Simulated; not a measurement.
# Field-gradient calculation of GaS (part 2 of 2)

Continued. System: GaS (P6₃/mmc, 8 atoms in the cell). Method: DFT, PBE, plane-wave PAW, default files, with spin-orbit coupling, frozen cores; cutoff 420 eV, 14×14×3 k-mesh, Fermi–Dirac smearing of 0.02 eV. It belongs to a series of runs on one base structure; here: spin-orbit coupling at the relaxed positions.

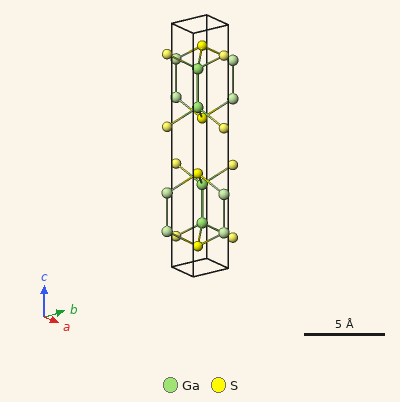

Figure 1. The input geometry (ball-and-stick view of the cell of the calculation, seen slightly off an axis; neighbours outside the cell are drawn fainter).

**Output, continued**
```
  k-point 1: bands = ["-8.7494", "-8.7494", "-8.7486", "-8.7486", "-8.7134", "-8.7134", "-8.7134", "-8.7134", "-8.7025", "-8.7025", "-8.7025", "-8.7025", "-8.6753", "-8.6753", "-8.6742", "-8.6742", "-8.2868", "-8.2868", "-8.2863", "-8.2863", "-8.2834", "-8.2834", "-8.2832", "-8.2832", "-8.2581", "-8.2581", "-8.2580", "-8.2580", "-8.2280", "-8.2280", "-8.2189", "-8.2189", "-8.2069", "-8.2069", "-8.2061", "-8.2061", "-8.1092", "-8.1092", "-8.1092", "-8.1092", "-7.8274", "-7.8274", "-7.7459", "-7.7459", "-7.4665", "-7.4665", "-7.3809", "-7.3809", "-0.5536", "-0.5536", "-0.3399", "-0.3399", "1.9981", "1.9981", "2.5455", "2.5455", "4.7047", "4.7047", "4.7401", "4.7401", "4.7763", "4.7763", "4.8120", "4.8120", "4.8379", "4.8379", "4.8773", "4.8773", "4.9127", "4.9127", "4.9502", "4.9502", "5.2744", "5.2744", "5.9493", "5.9493", "8.2641", "8.2641", "8.5855", "8.5855", "9.2404", "9.2404", "9.3397", "9.3397", "10.9087", "10.9087", "10.9609", "10.9609", "11.0417", "11.0417", "11.0966", "11.0966"]
  k-point 2: bands = ["-8.7606", "-8.7606", "-8.7590", "-8.7590", "-8.7154", "-8.7154", "-8.7146", "-8.7146", "-8.7083", "-8.7083", "-8.7077", "-8.7077", "-8.6696", "-8.6696", "-8.6692", "-8.6692", "-8.3350", "-8.3350", "-8.3297", "-8.3297", "-8.2749", "-8.2749", "-8.2748", "-8.2748", "-8.2646", "-8.2646", "-8.2640", "-8.2640", "-8.2065", "-8.2065", "-8.2038", "-8.2038", "-8.1967", "-8.1967", "-8.1888", "-8.1888", "-8.1079", "-8.1079", "-8.1075", "-8.1075", "-7.7828", "-7.7828", "-7.6059", "-7.6059", "-7.4788", "-7.4788", "-7.2888", "-7.2888", "-0.5964", "-0.5964", "-0.1758", "-0.1758", "1.7730", "1.7730", "2.8190", "2.8190", "4.3028", "4.3028", "4.3833", "4.3833", "4.4953", "4.4953", "4.5522", "4.5522", "4.6435", "4.6435", "4.7465", "4.7465", "4.7514", "4.7514", "4.8603", "4.8603", "5.1037", "5.1037", "6.2909", "6.2909", "8.3698", "8.3698", "8.9488", "8.9488", "9.5022", "9.5022", "9.6983", "9.6983", "10.6819", "10.6819", "10.8323", "10.8323", "11.0691", "11.0691", "11.1677", "11.1677"]
  k-point 47: bands = ["-8.8983", "-8.8983", "-8.8713", "-8.8713", "-8.8330", "-8.8330", "-8.8045", "-8.8045", "-8.7047", "-8.7047", "-8.6725", "-8.6725", "-8.6699", "-8.6699", "-8.6674", "-8.6674", "-8.4759", "-8.4759", "-8.3661", "-8.3661", "-8.3438", "-8.3438", "-8.3276", "-8.3276", "-8.2445", "-8.2445", "-8.2188", "-8.2188", "-8.1848", "-8.1848", "-8.1818", "-8.1818", "-8.1792", "-8.1792", "-8.1500", "-8.1500", "-8.0425", "-8.0425", "-8.0365", "-8.0365", "-5.8109", "-5.8109", "-5.7930", "-5.7930", "-5.7027", "-5.7027", "-5.6885", "-5.6885", "-0.9834", "-0.9834", "-0.9620", "-0.9620", "-0.1274", "-0.1274", "-0.0987", "-0.0987", "1.4552", "1.4552", "1.5372", "1.5372", "1.8800", "1.8800", "1.9837", "1.9837", "3.2087", "3.2087", "3.3792", "3.3792", "3.8101", "3.8101", "3.9328", "3.9328", "4.3877", "4.3877", "4.4989", "4.4989", "8.2478", "8.2478", "8.4846", "8.4846", "9.4136", "9.4136", "9.5049", "9.5049", "10.6173", "10.6173", "10.7366", "10.7366", "11.1580", "11.1580", "11.7158", "11.7158"]
--- Löwdin populations: 8 sites ---
  site symbol       q [e]
     0     Ga     12.8493
     1     Ga     12.8493
     2     Ga     12.8493
     3     Ga     12.8493
     4      S      6.0815
     5      S      6.0815
     6      S      6.0815
     7      S      6.0815
  spilling = 0.003640 (of n_electrons = 76.000000)
```

**File populations.tsv**
```
# site	symbol	l	j	q
# orbitals = lowdin
# n_electrons = 76.000000
# spilling = 0.003640
0	Ga	0_4S	0.5	1.112639
0	Ga	1_4P	0.5	0.593228
0	Ga	1_4P	1.5	1.156210
0	Ga	2_3D	1.5	3.995127
0	Ga	2_3D	2.5	5.992126
1	Ga	0_4S	0.5	1.112639
1	Ga	1_4P	0.5	0.593228
1	Ga	1_4P	1.5	1.156210
1	Ga	2_3D	1.5	3.995127
1	Ga	2_3D	2.5	5.992126
2	Ga	0_4S	0.5	1.112639
2	Ga	1_4P	0.5	0.593228
2	Ga	1_4P	1.5	1.156210
2	Ga	2_3D	1.5	3.995127
2	Ga	2_3D	2.5	5.992126
3	Ga	0_4S	0.5	1.112639
3	Ga	1_4P	0.5	0.593228
3	Ga	1_4P	1.5	1.156210
3	Ga	2_3D	1.5	3.995127
3	Ga	2_3D	2.5	5.992126
4	S	0_3S	0.5	1.641839
4	S	1_3P	0.5	1.487276
4	S	1_3P	1.5	2.952392
5	S	0_3S	0.5	1.641839
5	S	1_3P	0.5	1.487276
5	S	1_3P	1.5	2.952392
6	S	0_3S	0.5	1.641839
6	S	1_3P	0.5	1.487276
6	S	1_3P	1.5	2.952392
7	S	0_3S	0.5	1.641839
7	S	1_3P	0.5	1.487276
7	S	1_3P	1.5	2.952392
```

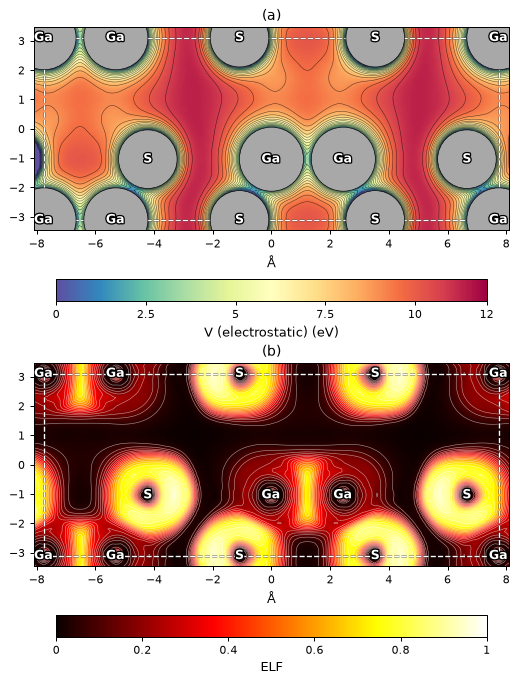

Figure 2. (a) electrostatic potential (local pseudopotential plus Hartree) felt by an electron; (b) ELF on the (110) plane of the conventional cell. Grey discs, where drawn, cover atomic cores. Atoms in the plane: Ga and S. Ga–S (2.34 Å): the ELF is about 0.65 at the midpoint. Outside the cores the potential energy rises away from the atoms and is highest about 2.4 Å from the nearest atoms; outside the discs it spans about 11 eV, and its zero is arbitrary. The plotted fields are those of the smooth pseudo-waves, so they aren't physical inside the PAW spheres.

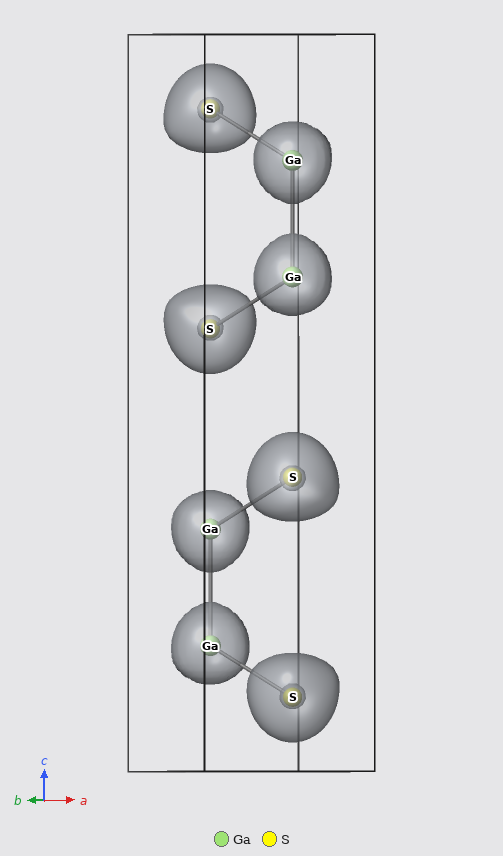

Figure 3. Isosurface of the valence electron density at 0.6 e/Å³ (grey), seen at an oblique angle. Sticks mark near contacts. The outline is the cell set on symmetry axes. At this value the density breaks into separate islands; it holds about 70 % of the electrons treated as valence (semicore included). It is pinched off along the Ga–S (2.34 Å) and Ga–Ga (2.45 Å) contacts. On the grid the lowest density along these lines, outside the cores, is 0.51 e/Å³ (Ga–S, 2.34 Å) and 0.44 e/Å³ (Ga–Ga, 2.45 Å).

The run was set up as follows.

**Input**
```yaml
crystal:
  lattice:
    - [3.585, 0.0, 0.0]
    - [-1.7925, 3.1047010726, 0.0]
    - [0.0, 0.0, 15.5]
  atoms:
    - { symbol: Ga, position: [0.3333333333, 0.6666666667, 0.1710185084] }
    - { symbol: Ga, position: [0.6666666667, 0.3333333333, 0.6710185084] }
    - { symbol: Ga, position: [0.3333333333, 0.6666666667, 0.3289814916] }
    - { symbol: Ga, position: [0.6666666667, 0.3333333333, 0.8289814916] }
    - { symbol: S, position: [0.3333333333, 0.6666666667, 0.6008026213] }
    - { symbol: S, position: [0.6666666667, 0.3333333333, 0.1008026213] }
    - { symbol: S, position: [0.3333333333, 0.6666666667, 0.8991973787] }
    - { symbol: S, position: [0.6666666667, 0.3333333333, 0.3991973787] }
kpoints:
  mp_grid: { grid: [14, 14, 3] }
scf:
  occupations: { method: fermi_dirac, width: 0.02 }
hamiltonian:
  xc: pbe
  pseudopotentials: { kind: paw_fr, frozen_core: stored }
output:
  forces: true
  stress: true
  populations: true
  efg: { quadrupole_moments_barn: { Ga: 0.107, S: -0.0694 } }
  write_density: true
  write_potential: true
  elf: true
  volumetric_format: npy
magnetization:
  noncollinear: true
  spin_orbit: true
```

Launched with:
```bash
dft run input.yaml --threads 1 --pin off --max-ram 3072MiB --backend cpu --events-out ev --progress --plain --runs-dir out
```

**Key numbers**

```json
{"quantity": "outcome", "value": "converged"}
{"quantity": "space group (tolerance 0.01 Å)", "value": "P6₃/mmc (194)"}
{"quantity": "electrons treated", "value": "76"}
{"quantity": "free energy", "value": "−18745.8205 eV"}
{"quantity": "Fermi energy", "value": "7.107 eV"}
{"quantity": "gap on the k-point mesh", "value": "1.59 eV"}
{"quantity": "net moment of the cell", "value": "0.00 μB"}
{"quantity": "integrated absolute moment", "value": "0.00 μB"}
{"quantity": "pressure", "value": "2.33 GPa"}
{"quantity": "field gradient V_zz (10²¹ V/m²)", "value": "Ga −7.39, Ga −7.39, Ga −7.39, Ga −7.39, S −5.50, S −5.50, S −5.50, S −5.50"}
{"quantity": "largest force (length of the vector), held atoms and coordinates included", "value": "0.019 eV/Å"}
{"quantity": "hardware", "value": "1 thread of Intel Xeon @ 2.50GHz (Skylake/Cascade Lake), 189 GiB of memory available, shared host"}
{"quantity": "wall time", "value": "7.2 min"}
{"quantity": "peak memory", "value": "1.3 GiB"}
```
